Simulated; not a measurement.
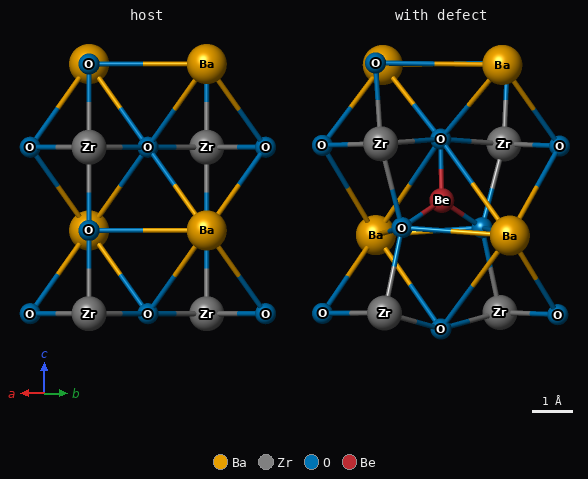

Left: perfect BaZrO₃. Right: the same region with one point defect, after relaxing the atoms in a supercell of 40 sites. Style: ball-and-stick. Shown: the atoms within 4.6 Å of one point, in a slice 4.2 Å thick across the line of sight, along [110].

The calculation used DFT, PBEsol, PAW, plane waves. Set-up: plane-wave cutoff 420 eV; k-point mesh 1 × 1 × 1; mesh shifted by (0.25, 0.25, 0.25); no spin polarisation. Fermi-Dirac smearing of 0.01 eV. The axes drawn are those of the host's conventional cell.

> What kind of defect was made?

An extra beryllium atom is put between the host's atoms (an interstitial).

The charge state of the cell is 0.

> What does the relaxation do around it?

The Be atom starts with 4 O at 2.09 Å, 2 Ba at 2.09 Å around its place and ends with 3 O at 1.54 to 1.55 Å. Of the host's atoms, an oxygen atom moves furthest from its site, by 0.72 Å. The Be atom itself moves about 0.73 Å from where it was put, the exact value depending on how a shift of the host is counted.

Limits of the set-up: the periodic images lie only 8.4 Å apart, so the values are limited by the cell's size.

The PBEsol relaxation behind this (41 atoms in its input) needed 73 s on 7 threads of Arm Neoverse V2. Launch command: `dft run in.yaml --threads 7 --pin off --max-ram 13300MiB --runs-dir r --events-out ev --progress --plain`. The machine was shared, and the program was a development build.
